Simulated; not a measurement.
Cu (Im-3m, No. 229): the input geometry of an electronic-structure calculation (not necessarily at equilibrium); the starting structure was generated, so it need not be a known form of this composition.

```
Cu
1.0
     2.83168    0.00000    0.00000
     0.00000    2.83168    0.00000
     0.00000    0.00000    2.83168
Cu
2
Direct
  0.00000 0.00000 0.00000
  0.50000 0.50000 0.50000
```

### What will a Z-contrast image along [110] show? The image is simulated as a sum over atoms of Z^1.7, blurred by a 0.94 Å probe (no channelling). A slight drift was added.

The columns repeat on a rectangular net of 1.42 × 2.00 Å (plane group p2mm). All columns are alike (Cu). The shortest distance between visible columns is 1.42 Å in projection. Along the beam the structure repeats every 4.00 Å (by the cell; the image doesn't show it).

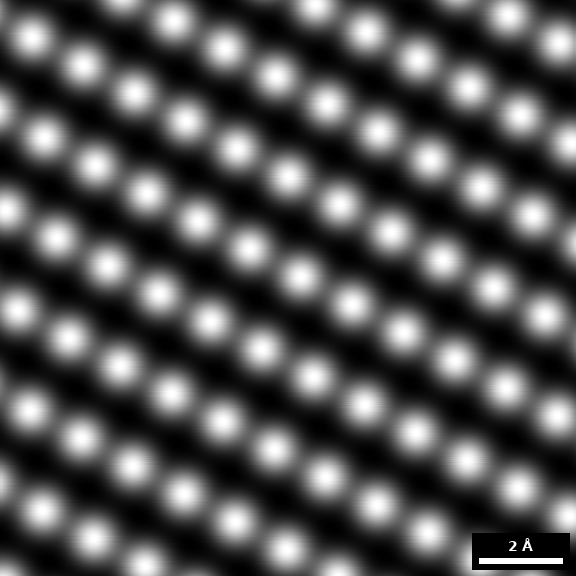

The simulated image.

The run behind this took 2.2 s on 2 threads of Intel Xeon 6975P-C (Granite Rapids). The host was shared, and the program was a development build.
